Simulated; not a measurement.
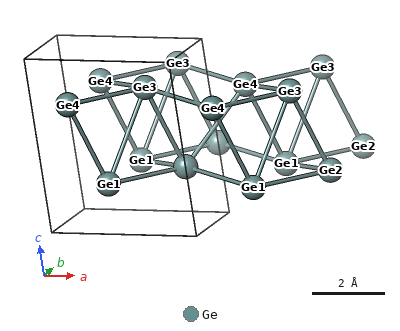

This is the input geometry for a relaxation of crystalline Ge (a generated structure, set up in C2/m). The picture is a ball-and-stick view of the cell of the calculation, repeated 2 × 2 × 1 with one cell outlined, seen from a free direction.

Theory: DFT PBE, scalar-relativistic, plane waves, PAW.

The input:
```yaml
crystal:
  lattice:
    - [3.0661496199, -2.6435861866, 0.0]
    - [3.0661496199, 2.6435861866, 0.0]
    - [-1.0202415527, 0.0, 5.0072322502]
  atoms:
    - { symbol: Ge, position: [0.3571626241, 0.3571626241, 0.2389891928] }
    - { symbol: Ge, position: [0.7990453404, 0.7990453404, 0.2866506167] }
    - { symbol: Ge, position: [0.6428373759, 0.6428373759, 0.7610108072] }
    - { symbol: Ge, position: [0.2009546596, 0.2009546596, 0.7133493833] }
basis:
  ecutwfc: 420
kpoints:
  mp_grid: { grid: [12, 12, 10] }
hamiltonian:
  xc: pbe
scf:
  occupations: { method: gaussian, width: 0.1 }
output:
  forces: true
  stress: true
  eigenvalues: true
  write_density: true
  write_potential: true
  elf: true
  volumetric_format: npy
relax:
  adjacent_minimum: "off"
  f_tol: 0.01
  max_steps: 80
  cell: { stress_tol: 0.05 }
```

Command:
```bash
dft run input.yaml --threads 1 --pin off --max-ram 2560MiB --backend cpu --events-out ev --progress --plain --runs-dir out
```

Question: What does the optimiser find from here?

Answer: The largest moves relative to the cell, 0.38 Å, are those of Ge2 and Ge4. Ge4 goes along [−2 −2 1]. The volume changes by −4.4 %, with a = b 4.048 → 3.922 Å (−3.1 %), c 5.110 → 5.053 Å (−1.1 %), α 98.7° → 90.0°, β 98.7° → 90.0°, γ 81.5° → 86.6°. Near-neighbour distances that change, for instance: Ge2–Ge4 4.188 → 3.007 Å, Ge1–Ge2 3.479 → 2.853 Å, Ge1–Ge3 3.278 → 3.007 Å, Ge1–Ge2 (another image) 2.672 → 2.853 Å. Bond angles that change, for instance: Ge2–Ge1–Ge2 159.8° → 180.0°, Ge2–Ge1–Ge4 104.2° → 115.8°, Ge1–Ge4–Ge3 75.8° → 64.2°. The space group (tolerance 0.01 Å) goes from C2/m (No. 12) to Pmma (No. 51). Over 9 accepted moves (11 points after the start) the energy falls by 0.102 eV per cell of the calculation. Largest force component: 0.13 eV/Å at the start, 0.00044 eV/Å at the end. The pressure goes from 0.27 to 0.00 GPa. The SCF was repeated twice at an unchanged geometry on a basis and grid sized afresh for the cell, which shifted the energy by 0.3 meV per cell of the calculation at most. Cost: 14 min on 1 thread of Arm Neoverse V1, on a shared host, peak memory 0.95 GiB.

Step by step:

| step | E − E(0), meV/atom | largest force component, eV/Å | pressure, GPa | volume, Å³/atom | note |
| --- | --- | --- | --- | --- | --- |
| 0 | 0.00 | 0.1282 | 0.27 | 20.293 |  |
| 1 | -6.80 | 0.0582 | -0.01 | 20.172 |  |
| 2 | -11.53 | 0.0847 | 0.42 | 19.713 |  |
| 3 | -17.42 | 0.1028 | 0.03 | 19.584 |  |
| 4 | -22.71 | 0.0416 | 1.07 | 19.076 |  |
| 5 | -24.60 | 0.0160 | -0.71 | 19.570 |  |
| 6 | -25.45 | 0.0023 | 0.06 | 19.361 |  |
| 7 | -25.46 | 0.0003 | 0.05 | 19.367 |  |
| 8 | -25.46 | 0.0006 | -0.01 | 19.388 |  |
| 9 | -25.54 | 0.0007 | 0.03 | 19.388 | same geometry, new basis |
| 10 | -25.56 | 0.0004 | 0.00 | 19.394 |  |
| 11 | -25.56 | 0.0004 | 0.00 | 19.394 | same geometry, new basis |

Final geometry:

```
Ge
1.0
     2.83994   -2.69007    0.27671
     2.83994    2.69007    0.27671
    -0.49308    0.00000    5.02912
Ge
4
Direct
  0.35730 0.35730 0.25000
  0.85729 0.85729 0.25000
  0.64270 0.64270 0.75000
  0.14271 0.14271 0.75000
```

After the run, drawn alike:

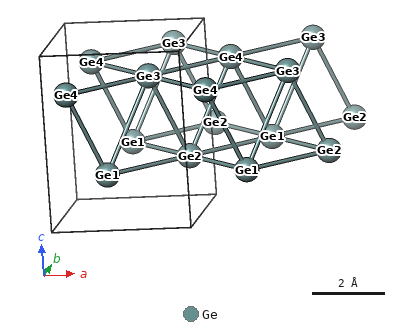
